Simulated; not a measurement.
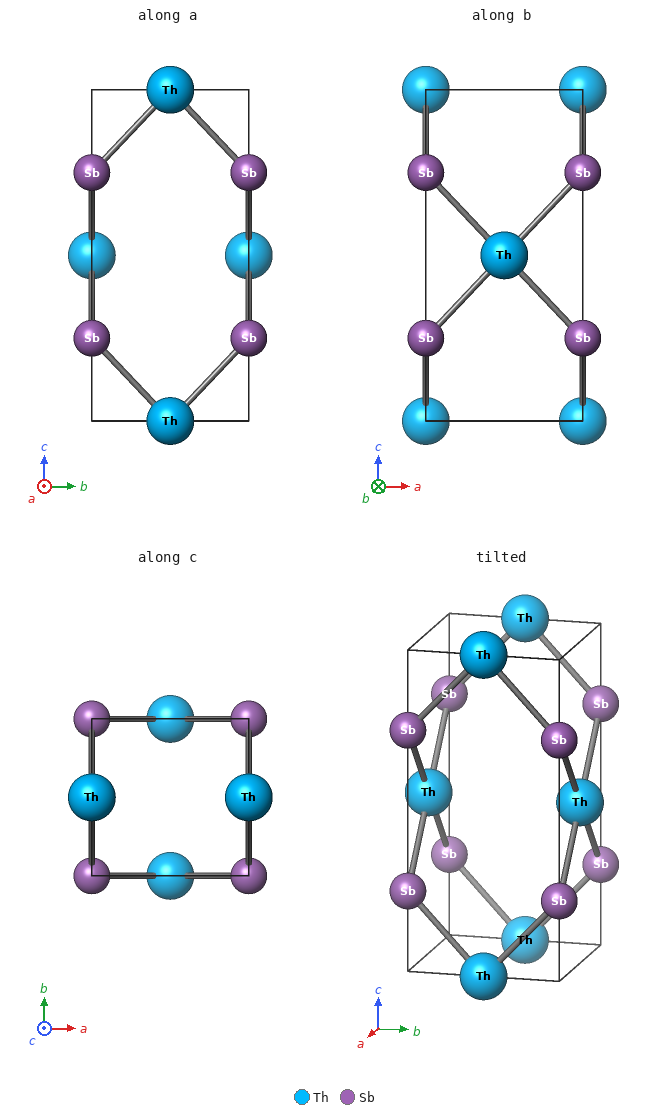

The crystal in a ball-and-stick representation, seen along the a axis, along the b axis, along the c axis and slightly off an axis. One conventional unit cell is framed, with atoms on its boundary repeated.

Lattice parameters: a = 4.218 Å, b = 4.218 Å, c = 8.903 Å, α = 90.00°, β = 90.00°, γ = 90.00°. Put a along x and b in the xy plane.

Transcribe the picture into a POSCAR file.

Answer.
```
Th Sb
1.0
     4.218    0.000    0.000
     0.000    4.218    0.000
     0.000    0.000    8.903
Th Sb
2 2
Direct
  0.0000 0.5000 0.0000
  0.5000 0.0000 0.5000
  0.0000 0.0000 0.2500
  0.0000 0.0000 0.7500
```

It goes back to a structure type filled with these elements by a generator (whether the compound takes this form wasn't checked). The geometry comes from a coarse first relaxation with DFT PBEsol, scalar-relativistic, plane waves, PAW.

Time and hardware: a run of the PBEsol fixed-volume relaxation behind this (4 atoms in its input) took 19 s of wall time on 4 threads of Arm Neoverse N1, with a peak memory of 0.54 GiB. The host was shared, so the time is rough. The program was a development build.
